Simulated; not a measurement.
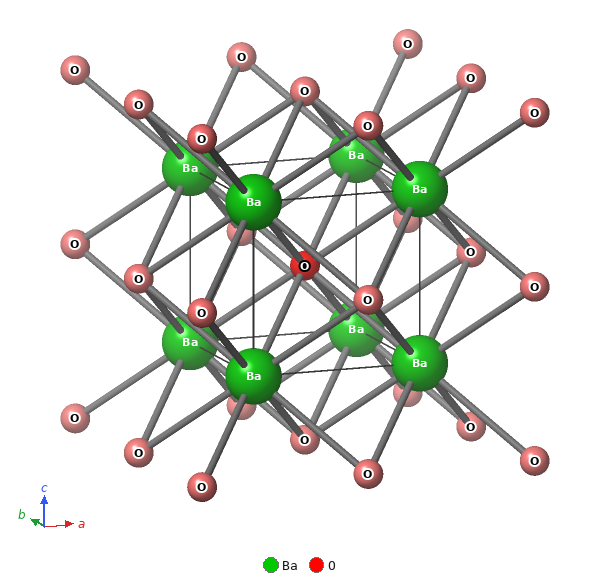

The image is a ball-and-stick drawing of a crystal, viewed slightly off an axis. Atoms at the boundary of the conventional unit cell (the box) are drawn once for each face, edge or corner they touch. Bonded neighbours in the next cells are drawn too, in fainter colours.

BaO, caesium chloride (CsCl, B2) type, space group Pm-3m (No. 221), a = 3.176 Å, b = 3.176 Å, c = 3.176 Å, α = 90.00°, β = 90.00°, γ = 90.00°. The initial geometry was a structure type filled with these elements by a generator (whether the compound takes this form wasn't checked). The cell was then strained or its atoms displaced on purpose. It was run through an electronic-structure code as a DFT input.

This one geometry was computed with an electronic-structure code (DFT, plane waves, PAW) at three levels of theory: PBE, HSE06 and r2SCAN. It was relaxed with r2SCAN and then strained.

Question: Which level gives the highest pressure at this volume, and what does that say about its equilibrium volume?

Answer: Highest: PBE (16.2 GPa), which points to the largest equilibrium volume. Lowest, with the smallest volume: HSE06 (13.7 GPa). Levels within 0.5 GPa of each other can't be told apart.

Question: How does the band gap change with the level of theory?

Answer: PBE: a gap of 1.72 eV, direct; r2SCAN: a gap of 2.16 eV, direct; HSE06: a gap of 3.05 eV, direct.

Question: Collect the results in a table.

Answer:
| level | cutoff (eV) | k-mesh of the run's cell | gap (eV) | pressure (GPa) |
| --- | --- | --- | --- | --- |
| PBE | 420 | 8×8×8 | 1.72 | 16.2 |
| HSE06 | 420 | 6×6×6 | 3.05 | 13.7 |
| r2SCAN | 500 | 8×8×8 | 2.16 | 15.6 |

Gaps are taken on the k-mesh or band path of each run.

Wall-clock times with 2 atoms in the input: PBE single point, 1.1 s; r2SCAN single point, 2.1 s; HSE06 single point, 37 s. They ran on 4 threads of Arm Neoverse N1. Launch command: `dft run input.yaml --threads 4 --pin off --max-ram 3686MiB --backend cpu --events-out ev --progress --plain --runs-dir out`. Each time covers all that its run computed. The hosts were shared with other jobs. The program was a development build.
